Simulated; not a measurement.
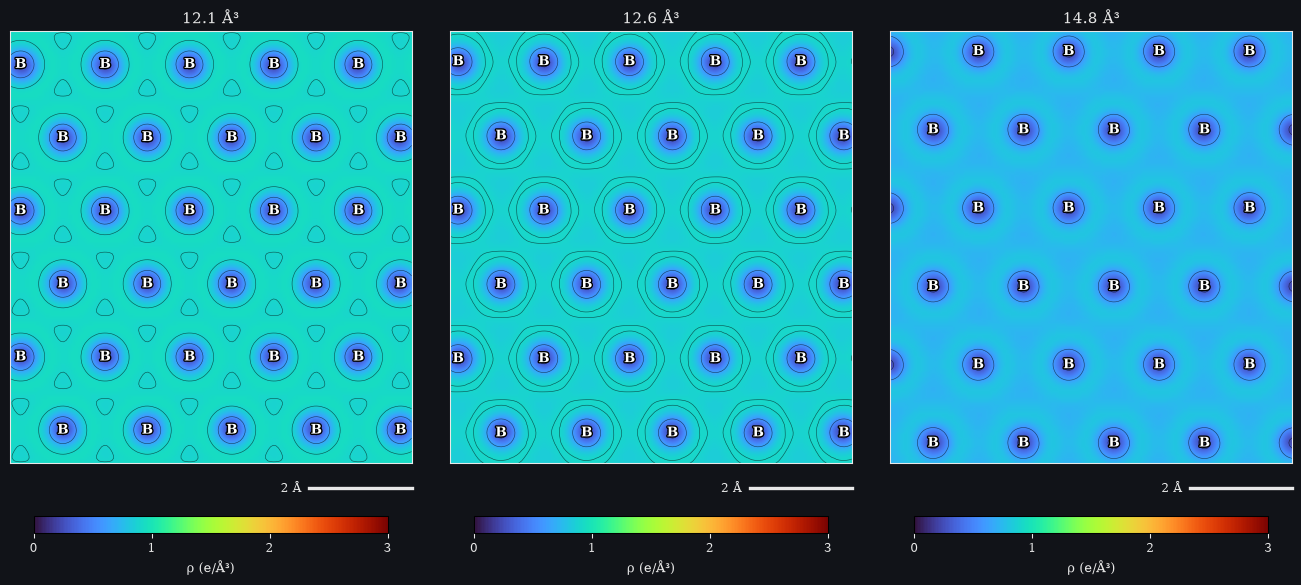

B. The valence electron density of cells scaled evenly to different volumes (given per atom above each panel), on the (001) plane of each (indices in the axes of the cell below), at one length scale and on one colour scale.

A generated structure, not necessarily the stable one.

Level of theory: DFT, RPBE, plane waves (420 eV) with PAW, scalar-relativistic.

The density is the valence pseudo-density of a PAW calculation; it isn't the true density close to the nuclei.

The largest cell:

```cif
data_structure
_symmetry_space_group_name_H-M 'P 1'
_symmetry_Int_Tables_number 1
_cell_length_a 1.7909
_cell_length_b 1.7909
_cell_length_c 22.1382
_cell_angle_alpha 90.000
_cell_angle_beta 90.000
_cell_angle_gamma 120.000
_cell_volume 61.49
loop_
_atom_site_label
_atom_site_type_symbol
_atom_site_fract_x
_atom_site_fract_y
_atom_site_fract_z
_atom_site_occupancy
B1 B 0.00000 0.00000 0.00000 1
B2 B 0.00000 0.00000 0.50000 1
B3 B 0.33333 0.66667 0.25000 1
B4 B 0.66667 0.33333 0.75000 1
```

| volume (Å³/atom) | B–B contact in the plane (Å) | ρ at its midpoint (e/Å³) | pressure (GPa) | 
| --- | --- | --- | --- |
| 12.08 | 1.653 | 0.923 | 18.0 | 
| 12.63 | 1.677 | 0.883 | 10.5 | 
| 14.27 | 1.747 | ? | ? | 
| 14.82 | 1.769 | 0.752 | −8.8 | 
| 15.37 | 1.791 | 0.726 | −11.4 | 

Question: What values belong in the row with question marks?

Answer: Over the known rows ln ρ falls by 1.74 per Å of B–B distance (a least-squares line), which gives 0.783 e/Å³ at 1.747 Å; the calculation gives 0.780 e/Å³. For the pressure, a straight line in volume between the neighbouring rows gives −4.0 GPa; the calculation gives −5.4, lower because pressure rises ever faster on compression.

Time and hardware: 5 timed runs behind this (RPBE equation of state; inputs of 4 atoms) took 3.9 to 4.8 s of wall time each (median 4.6 s), on 2 threads of Arm Neoverse N1. Launch command: `dft run input.yaml --threads 2 --pin off --max-ram 5120MiB --backend cpu --events-out ev --progress --plain --runs-dir out`. The hosts were shared with other jobs. The program was a development build.
